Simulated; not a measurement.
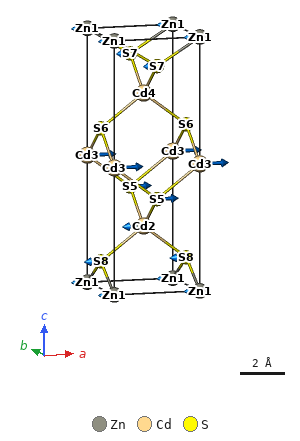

The lowest optical mode of solid ZnCd₃S₄ (a generated structure), space group P-4m2 (No. 115), at the zone centre. The blue arrows give the relative displacements of the atoms. A ball-and-stick model of the cell of the calculation, seen slightly off an axis.

These are results of DFT PBE, scalar-relativistic, plane waves, PAW, not measurements. (plane-wave cutoff 420 eV; k-point mesh 8 × 8 × 4; occupations fixed; no spin polarisation)

Frequencies are those without the non-analytic (LO–TO) term.

Question: Is this crystal at a minimum with respect to the drawn distortion?

Answer: Yes: this softest mode has a real frequency, and so have all others here. That speaks for this wave vector alone: the rest of the zone isn't judged here. This is the E mode (doubly degenerate; one member of the set is drawn) at 48 cm⁻¹, the lowest optical level, infrared- and Raman-active by symmetry. All motion is along a; it mainly bends the S–Zn, Cd–S bonds; the kinetic energy is shared as Cd 79 %, S 14 %, Zn 7 %.

A run of the PBE phonon calculation behind this needed 32 min of wall time on 4 threads of Arm Neoverse V2, with a peak memory of 5.4 GiB. Launch command: `dft run input.yaml --threads 4 --pin off --max-ram 8192MiB --backend cpu --events-out ev --progress --plain --runs-dir out`. The host was shared, so the time is rough. The program was a development build.
